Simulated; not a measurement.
## Run report: Cd, geometry relaxation

Cd (Im-3m, 1 atom in the cell), computed with DFT, PBE, PAW with the program's default frozen-core files, scalar-relativistic, no spin polarisation.

The structure was built on a prototype by a generator; it need not be a known phase. It belongs to a series of runs on one base structure; here: bcc relaxed, PAW files. Figures and captions count atoms from 1; the log counts them from 0 in places.

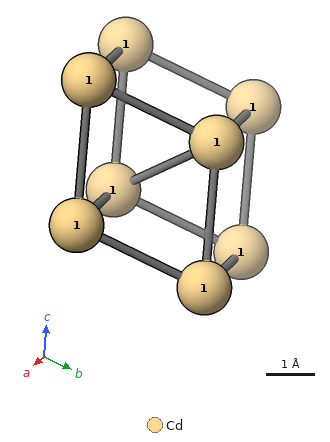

**Figure 1.** The input geometry (ball-and-stick view of the cell of the calculation, seen slightly off an axis; atoms are numbered from 1 in the order of the input).

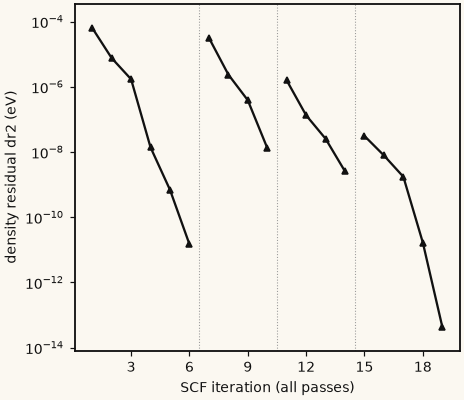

**Figure 2.** Convergence of the self-consistent field: density residual dr2 against the SCF iteration. The dotted lines part the SCF passes of the relaxation: geometry steps, rejected trials and re-solves on a re-selected basis. The passes take 6, 4, 4 and 5 iterations.

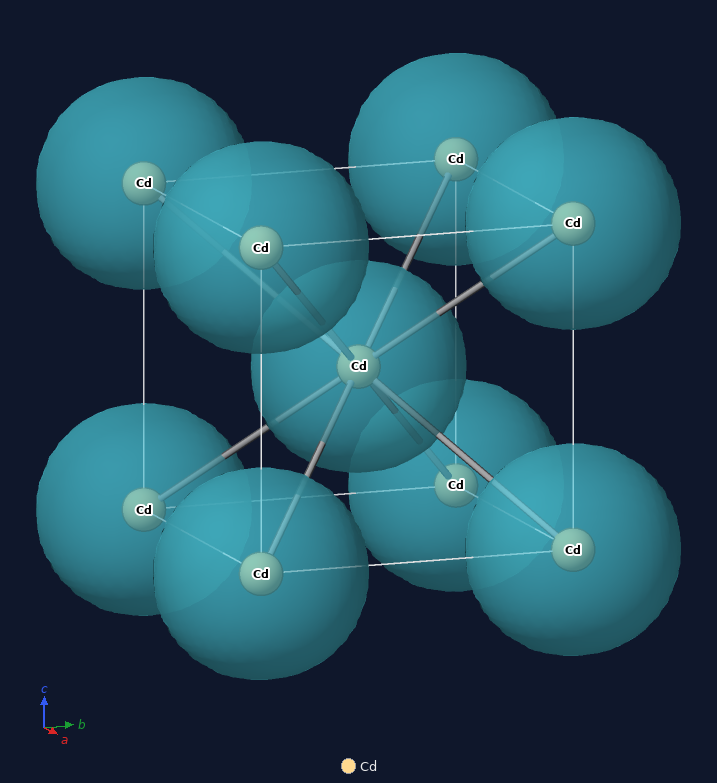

**Figure 3.** Isosurface of the valence charge density (pseudo) at 0.3 e/Å³ (cyan), seen slightly off an axis. Sticks mark near contacts. The outline is the cell set on symmetry axes. At this value the density breaks into separate islands; it holds about 90 % of the electrons treated as valence (semicore included). It is pinched off along the Cd–Cd (3.12 Å) contacts. On the grid the lowest density along these lines, outside the cores, is 0.15 e/Å³ (Cd–Cd, 3.12 Å). Core electrons are frozen (PAW), so the fields are smoothed inside the atomic spheres.

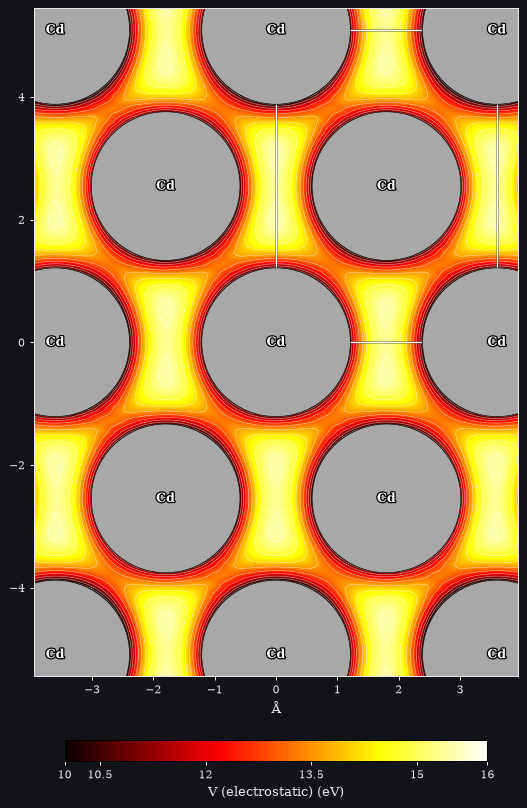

**Figure 4.** Electrostatic potential (local pseudopotential plus Hartree) felt by an electron on the (101̄) plane of the conventional cell. Grey discs, where drawn, cover atomic cores. The plane passes through Cd nuclei. Outside the cores the potential energy rises away from the atoms and is highest about 1.9 Å from the nearest atoms; outside the discs it spans about 5 eV, and its zero is arbitrary.

The input and output of the run follow.

**Input**
```yaml
crystal:
  lattice:
    - [-1.7942719145, 1.7942719145, 1.7942719145]
    - [1.7942719145, -1.7942719145, 1.7942719145]
    - [1.7942719145, 1.7942719145, -1.7942719145]
  atoms:
    - { symbol: Cd, position: [0.0, 0.0, 0.0] }
kpoints:
  mp_grid: { grid: [16, 16, 16] }
scf:
  occupations: { method: fermi_dirac, width: 0.05 }
hamiltonian:
  xc: pbe
  pseudopotentials: { kind: paw }
output:
  forces: true
  stress: true
  write_density: true
  write_potential: true
  elf: true
  volumetric_format: npy
relax:
  f_tol: 0.005
  max_steps: 40
  cell: {}
```

Launched with:
```bash
dft run input.yaml --threads 1 --pin off --max-ram 3072MiB --backend cpu --events-out ev --progress --plain --runs-dir out
```

**Output**
```
Engine: dft, x86_64-unknown-linux-gnu
Pseudopotentials: kind: paw
Pseudopotential: Cd, paw, valence charge 20, recommended cutoff 420 eV (normal), Cd.paw
Functional definition: PBE
  parameter kappa = 0.804
  parameter beta = 0.06672455060314922
  exchange = pbe_x(kappa = kappa, mu = beta*pi^2/3)
  correlation = pbe_c(beta = beta)
Crystal: 1 atoms, lattice volume = 23.106 Å³
Basis set: ecut = 420 eV, 429 PW (Γ), exchange–correlation on 48×48×48 points (8 copies of the dense FFT grid, shifted against one another)
Bands: 14, of which v1, the nominal top of the filled ones, is band 10 counted from 1 (9 counted from 0)
Symmetry: 48 space group operations
Space group: Im-3m (ITA 229), of the structure as read, at distance tolerance 2.8e-5 Å
k-points: 145 of 4096
Non-local potential: Cd, projectors of the file, l = 0: 3, l = 1: 2, l = 2: 2, l = 3: 1
PAW form: soft (Blöchl's): semilocal exchange-correlation on the pseudo side does not see the compensation charge
PAW one-centre angular grid: Cd, 590 points (default); XC on 64 Gauss nodes
Initial density: superposition of atomic densities (neutral atoms: chi_scale 0, normalization atom), corrected by the library's trained network
Initial wavefunctions: pseudopotential atomic-orbital guess
Functional: x = pbe(κ = 0.804, μ = 0.2195149727645171), c = pbe(β = 0.06672455060314922)
SCF iter   1: F=—  HF=-8254.400272 eV  |F-HF|=—  |Δ(HF+E_count)|=         —  Δρ=5.80e-4  dr2=6.42e-5  ethr=1.77e-3  ⟨swp⟩=5.5  Hψ=10412  notcnv=0
preconditioner: auto → none  [insulator: Δε(μ)=0.161 eV  Ē_g=16.162 eV  σ=0.050 eV  W_gap=0.66  n_scr=12 (ndim 8)  ℏωp=26.8 eV  f_vac=0.000  D(μ)=0.22/eV (n_scr^D=0)  ε∞_Penn≈3.7]
SCF iter   2: F=—  HF=-8254.400418 eV  |F-HF|=—  |Δ(HF+E_count)|=   1.46e-4  Δρ=3.00e-4  dr2=7.63e-6  ethr=3.21e-7  ⟨swp⟩=2.8  Hψ=4582  notcnv=0
SCF iter   3: F=—  HF=-8254.400425 eV  |F-HF|=—  |Δ(HF+E_count)|=   7.02e-6  Δρ=1.19e-4  dr2=1.71e-6  ethr=3.82e-8  ⟨swp⟩=2.2  Hψ=3023  notcnv=0
iter 4 did not close the SCF: its close was put off for the readings that it lacked (scf_convergence_deferred on its scf_iter line)
SCF iter   4: F=-8254.400428 eV  HF=-8254.400428 eV  |F-HF|=1.36e-8  |Δ(HF+E_count)|=   2.33e-6  Δρ=1.13e-5  dr2=1.39e-8  ethr=8.56e-9  ⟨swp⟩=2.1  Hψ=2765  notcnv=0
iter 5 did not close the SCF: its close was put off for the readings that it lacked (scf_convergence_deferred on its scf_iter line)
SCF iter   5: F=-8254.400428 eV  HF=-8254.400428 eV  |F-HF|=6.98e-10  |Δ(HF+E_count)|=   1.82e-8  Δρ=1.84e-6  dr2=6.93e-10  ethr=6.95e-11  ⟨swp⟩=2.0  Hψ=2899  notcnv=0
SCF iter   6: F=-8254.400428 eV  HF=-8254.400428 eV  |F-HF|=1.82e-11  |Δ(HF+E_count)|=  2.66e-10  Δρ=2.76e-7  dr2=1.49e-11  ethr=3.46e-12  ⟨swp⟩=4.0  Hψ=8475  notcnv=0
SCF 1 converged in 6 iterations: F = -8254.400428 eV  dr2 = 1.49e-11
  greatest PAW one-centre occupation: 1.000 electrons in one spin orbital (limit 2), on the Cd atom at site 0 (counted from 0), in its partial waves of l = 0
relax step   1: F+E_penalty+E_count = -8254.40042778 eV  Δ(F+E_penalty+E_count) = +0.000e0 eV  max|allowed force component| = 0.000e0 eV/Å  Δτ_max = 0.0000 Å  P = +0.392 GPa  Ω = 23.106 Å³  (6 SCF iters, dr2 threshold 1.00e-7 eV, accepted)
Crystal: 1 atoms, lattice volume = 23.294 Å³
Basis set: ecut = 420 eV, 459 PW (Γ), exchange–correlation on 48×48×48 points (8 copies of the dense FFT grid, shifted against one another)
Initial density: handed on by an earlier stage of this run
Initial wavefunctions: those handed on with the density
iter 1 solved again at ethr=1.09e-7 eV; its pass at ethr=3.10e-3 eV (dr2=2.18e-5 eV) is discarded
SCF iter   1: F=—  HF=-8254.400637 eV  |F-HF|=—  |Δ(HF+E_count)|=         —  Δρ=3.43e-4  dr2=3.20e-5  ethr=1.09e-7  ⟨swp⟩=2.1  Hψ=13580  notcnv=0
preconditioner: auto → none  [insulator: Δε(μ)=0.153 eV  Ē_g=16.104 eV  σ=0.050 eV  W_gap=0.64  n_scr=12 (ndim 8)  ℏωp=26.7 eV  f_vac=0.000  D(μ)=0.22/eV (n_scr^D=0)  ε∞_Penn≈3.7]
SCF iter   2: F=—  HF=-8254.400627 eV  |F-HF|=—  |Δ(HF+E_count)|=   9.51e-6  Δρ=1.48e-4  dr2=2.38e-6  ethr=1.09e-7  ⟨swp⟩=2.0  Hψ=2930  notcnv=0
SCF iter   3: F=—  HF=-8254.400626 eV  |F-HF|=—  |Δ(HF+E_count)|=   7.52e-7  Δρ=4.53e-5  dr2=3.89e-7  ethr=1.19e-8  ⟨swp⟩=2.6  Hψ=3717  notcnv=0
SCF iter   4: F=-8254.400626 eV  HF=-8254.400626 eV  |F-HF|=2.73e-9  |Δ(HF+E_count)|=   1.64e-8  Δρ=9.53e-6  dr2=1.34e-8  ethr=5.00e-10  ⟨swp⟩=6.3  Hψ=9345  notcnv=0
SCF 2 converged in 4 iterations: F = -8254.400626 eV  dr2 = 1.34e-8
relax step   2: F+E_penalty+E_count = -8254.40062648 eV  Δ(F+E_penalty+E_count) = -1.987e-4 eV  max|allowed force component| = 0.000e0 eV/Å  Δτ_max = 0.0000 Å  P = +0.069 GPa  Ω = 23.294 Å³  energy of the carried Pulay correction = -6.941e-5 eV  (4 SCF iters, dr2 threshold 1.00e-7 eV, accepted)
Crystal: 1 atoms, lattice volume = 23.334 Å³
iter 1 solved again at ethr=5.47e-9 eV; its pass at ethr=3.10e-3 eV (dr2=1.09e-6 eV) is discarded
SCF iter   1: F=—  HF=-8254.400621 eV  |F-HF|=—  |Δ(HF+E_count)|=         —  Δρ=7.50e-5  dr2=1.58e-6  ethr=5.47e-9  ⟨swp⟩=2.1  Hψ=13518  notcnv=0
preconditioner: auto → none  [insulator: Δε(μ)=0.152 eV  Ē_g=16.088 eV  σ=0.050 eV  W_gap=0.64  n_scr=12 (ndim 8)  ℏωp=26.6 eV  f_vac=0.000  D(μ)=0.22/eV (n_scr^D=0)  ε∞_Penn≈3.7]
SCF iter   2: F=—  HF=-8254.400621 eV  |F-HF|=—  |Δ(HF+E_count)|=   6.45e-7  Δρ=3.49e-5  dr2=1.34e-7  ethr=5.47e-9  ⟨swp⟩=2.0  Hψ=2903  notcnv=0
SCF iter   3: F=—  HF=-8254.400620 eV  |F-HF|=—  |Δ(HF+E_count)|=   3.12e-8  Δρ=1.17e-5  dr2=2.56e-8  ethr=5.87e-11  ⟨swp⟩=6.9  Hψ=9597  notcnv=0
SCF iter   4: F=-8254.400621 eV  HF=-8254.400621 eV  |F-HF|=2.29e-10  |Δ(HF+E_count)|=   1.66e-9  Δρ=3.89e-6  dr2=2.55e-9  ethr=5.87e-11  ⟨swp⟩=5.7  Hψ=8068  notcnv=0
SCF 3 converged in 4 iterations: F = -8254.400621 eV  dr2 = 2.55e-9
relax step   3: F+E_penalty+E_count = -8254.40062050 eV  Δ(F+E_penalty+E_count) = +5.976e-6 eV  max|allowed force component| = 0.000e0 eV/Å  Δτ_max = 0.0000 Å  P = +0.002 GPa  Ω = 23.334 Å³  energy of the carried Pulay correction = -8.416e-5 eV  (4 SCF iters, dr2 threshold 1.17e-8 eV, accepted)
Initial wavefunctions: pseudopotential atomic-orbital guess (no wavefunctions were taken with the density)
iter 1 solved again at ethr=5.23e-10 eV; its pass at ethr=3.10e-3 eV (dr2=1.05e-7 eV) is discarded
SCF iter   1: F=—  HF=-8254.400704 eV  |F-HF|=—  |Δ(HF+E_count)|=         —  Δρ=2.61e-5  dr2=3.11e-8  ethr=5.23e-10  ⟨swp⟩=3.9  Hψ=16585  notcnv=0
preconditioner: auto → none  [insulator: Δε(μ)=0.152 eV  Ē_g=16.087 eV  σ=0.050 eV  W_gap=0.64  n_scr=12 (ndim 8)  ℏωp=26.6 eV  f_vac=0.000  D(μ)=0.22/eV (n_scr^D=0)  ε∞_Penn≈3.7]
SCF iter   2: F=—  HF=-8254.400704 eV  |F-HF|=—  |Δ(HF+E_count)|=   2.21e-7  Δρ=1.09e-5  dr2=7.87e-9  ethr=1.55e-10  ⟨swp⟩=2.0  Hψ=3186  notcnv=0
SCF iter   3: F=—  HF=-8254.400704 eV  |F-HF|=—  |Δ(HF+E_count)|=   6.30e-9  Δρ=4.13e-6  dr2=1.74e-9  ethr=3.93e-11  ⟨swp⟩=2.0  Hψ=2870  notcnv=0
SCF iter   4: F=—  HF=-8254.400704 eV  |F-HF|=—  |Δ(HF+E_count)|=  9.82e-11  Δρ=6.41e-7  dr2=1.68e-11  ethr=8.69e-12  ⟨swp⟩=2.0  Hψ=3238  notcnv=0
SCF iter   5: F=-8254.400704 eV  HF=-8254.400704 eV  |F-HF|=7.28e-12  |Δ(HF+E_count)|=  7.64e-11  Δρ=2.02e-8  dr2=4.41e-14  ethr=1.00e-12  ⟨swp⟩=4.6  Hψ=6502  notcnv=0
SCF 4 converged in 5 iterations: F = -8254.400704 eV  dr2 = 4.41e-14
relax step   4: F+E_penalty+E_count = -8254.40070358 eV  Δ(F+E_penalty+E_count) = -8.308e-5 eV  max|allowed force component| = 0.000e0 eV/Å  Δτ_max = 0.0000 Å  P = +0.000 GPa  Ω = 23.334 Å³  stress off target by 4.00e-5 GPa  SCF on the basis re-selected at this cell (its energy is not comparable with the rows above)  (5 SCF iters)
basis re-selected at this cell: Δ(F+E_penalty+E_count) = -8.308e-5 eV, ΔP = -0.002 GPa vs the last step (what re-selecting the basis moved, of the pressure what is left beyond the Pulay correction that the steps carried, after the strain that the cell walked since its last selection, with what the two solves' SCF thresholds leave and, on support functions, any second-order correction that the steps lacked; it is no measure of the basis error at this ecutwfc). This SCF's stress stands 4.00e-5 GPa from its target on what of the cell is left free (relax.cell.stress_tol is 5.00e-2 GPa) and its largest allowed force component is 0.00e0 eV/Å (relax.f_tol is 5.00e-3 eV/Å): within both
SCF converged after 5 iterations
Free energy (F): -8254.400704 eV
Harris-Foulkes:  -8254.400704 eV  (|F-HF|=7.28e-12)
Internal energy: -8254.398629 eV  (E = F + TS)
E sigma→0 (E₀):  -8254.399666 eV
Entropy (-TS):   -0.002075 eV (-2.075 meV/atom)
Fermi energy:    13.284009 eV
--- Per-component energies (eV) ---
  E_band       = -418.657596
  E_kinetic    = 504.666747
  E_local      = -3047.076353  (includes V_loc(G=0)·N_el)
  E_nonlocal   = 32.167872
  E_hartree    = 1426.117857
  E_xc         = -176.873884
  E_vxc        = -221.809886  (∫ρ·V_xc dr)
  E_paw        = -4082.330722  (= ΣΔE_a)
  E_vpaw       = -538.841711  (= ΣTr[D̂ρ^β])
  E_aug_tail   = 0.000014  (compensation charges beyond the density's cutoff)
  E_ewald      = -2911.070159
  E_smearing   = -0.002075  (= −TS)
  E_closure    = 0.000000  (closes the sum)
  Σ components = -8254.400704   (vs F -8254.400704, Δ=0.00e0)
--- Forces (eV/Å), atoms counted from 1 ---
  atom   1  Cd    -0.00000000     0.00000000     0.00000000
  max |Σ_I F_I| component: 4.93e-32 eV/Å
--- Stress (GPa, compression-positive) ---
        0.000040       0.000000       0.000000
       -0.000000       0.000040       0.000000
       -0.000000       0.000000       0.000040
  P = ⅓ Tr σ = 0.0000 GPa (0.000 kbar)
--- Band table (eV; the first three rows and the last of 145) ---
  k-point 0: bands = ["-89.6265", "-50.6644", "-50.6644", "-50.6644", "4.1924", "4.1924", "4.1924", "4.7609", "4.7609", "4.9289", "27.8457", "27.8457", "27.8457", "28.6999"]
  k-point 1: bands = ["-89.6264", "-50.6654", "-50.6648", "-50.6643", "4.1814", "4.1965", "4.2252", "4.7484", "4.7613", "5.0316", "26.8896", "27.6025", "27.7452", "28.1002"]
  k-point 2: bands = ["-89.6262", "-50.6683", "-50.6659", "-50.6643", "4.1500", "4.1944", "4.3198", "4.7158", "4.7626", "5.3513", "24.6437", "26.6426", "26.9193", "27.5018"]
  k-point 144: bands = ["-89.6227", "-50.6863", "-50.6863", "-50.6863", "3.7725", "3.7725", "5.0508", "5.0508", "5.0508", "16.6279", "16.6279", "16.6279", "18.5214", "21.0705"]
--- Relaxed structure (3 steps of the walk, 3 accepted, 1 SCFs on fresh bases) ---
  F+E_penalty+E_count = -8254.40070358 eV   max|allowed force component| = 0.000e0 eV/Å   (the final SCF, on the basis selected at the relaxed cell)
  cell:  # Å, volume = 23.3339 Å³
    - [-1.8001514433384909, 1.8001514433384909, 1.8001514433384909]
    - [1.8001514433384909, -1.8001514433384909, 1.8001514433384909]
    - [1.8001514433384909, 1.8001514433384909, -1.8001514433384909]
  atoms:
    - { symbol: Cd, position: [0.0, 0.0, 0.0] }
```

**File rho_z.tsv**
```
# z_ang	rho[e/angstrom^3]
# format = dft-planar-average/11
# lattice	-1.800151443	1.800151443	1.800151443
# lattice	1.800151443	-1.800151443	1.800151443
# lattice	1.800151443	1.800151443	-1.800151443
# sites	1
# site	48	0.000000000	0.000000000	0.000000000
0.000000	2.277895e0
0.129915	2.178010e0
0.259829	1.905400e0
0.389744	1.529180e0
0.519659	1.132269e0
0.649574	7.829376e-1
0.779488	5.181613e-1
0.909403	3.422370e-1
1.039318	2.373563e-1
1.169233	1.789142e-1
1.299147	1.472934e-1
1.429062	1.314565e-1
1.558977	1.266135e-1
1.688892	1.314565e-1
1.818806	1.472934e-1
1.948721	1.789142e-1
2.078636	2.373563e-1
2.208551	3.422370e-1
2.338465	5.181613e-1
2.468380	7.829376e-1
2.598295	1.132269e0
2.728210	1.529180e0
2.858124	1.905400e0
2.988039	2.178010e0
```

**Trajectory as extended XYZ (Å, eV, eV/Å), 4 frames, from step=1 to step=4**
```
1
Lattice="-1.7943 1.7943 1.7943 1.7943 -1.7943 1.7943 1.7943 1.7943 -1.7943" Properties=species:S:1:pos:R:3:forces:R:3 step=1 energy=-8254.40043 pressure_GPa=0.39
Cd    0.0000    0.0000    0.0000    0.0000   0.0000   0.0000
1
Lattice="-1.7991 1.7991 1.7991 1.7991 -1.7991 1.7991 1.7991 1.7991 -1.7991" Properties=species:S:1:pos:R:3:forces:R:3 step=2 energy=-8254.40063 pressure_GPa=0.07
Cd    0.0000    0.0000    0.0000    0.0000   0.0000   0.0000
1
Lattice="-1.8002 1.8002 1.8002 1.8002 -1.8002 1.8002 1.8002 1.8002 -1.8002" Properties=species:S:1:pos:R:3:forces:R:3 step=3 energy=-8254.40062 pressure_GPa=0.00
Cd    0.0000    0.0000    0.0000    0.0000   0.0000   0.0000
1
Lattice="-1.8002 1.8002 1.8002 1.8002 -1.8002 1.8002 1.8002 1.8002 -1.8002" Properties=species:S:1:pos:R:3:forces:R:3 step=4 energy=-8254.40070 pressure_GPa=0.00
Cd    0.0000    0.0000    0.0000    0.0000   0.0000   0.0000
```

**Summary**

- outcome: converged
- space group (tolerance 0.01 Å): Im-3m (229)
- electrons treated: 20
- free energy: −8254.4007 eV
- Fermi energy: 13.284 eV
- pressure: 0.00 GPa
- final volume: 23.33 Å³
- largest force (length of the vector) at the end: under 0.001 eV/Å
- final cell: a = 3.118 Å, b = 3.118 Å, c = 3.118 Å, α = 109.47°, β = 109.47°, γ = 109.47°
- hardware: 1 thread of Intel Xeon (Sapphire Rapids), 16 GiB of memory available, shared host
- wall time: 4.9 s
- peak memory: 0.41 GiB
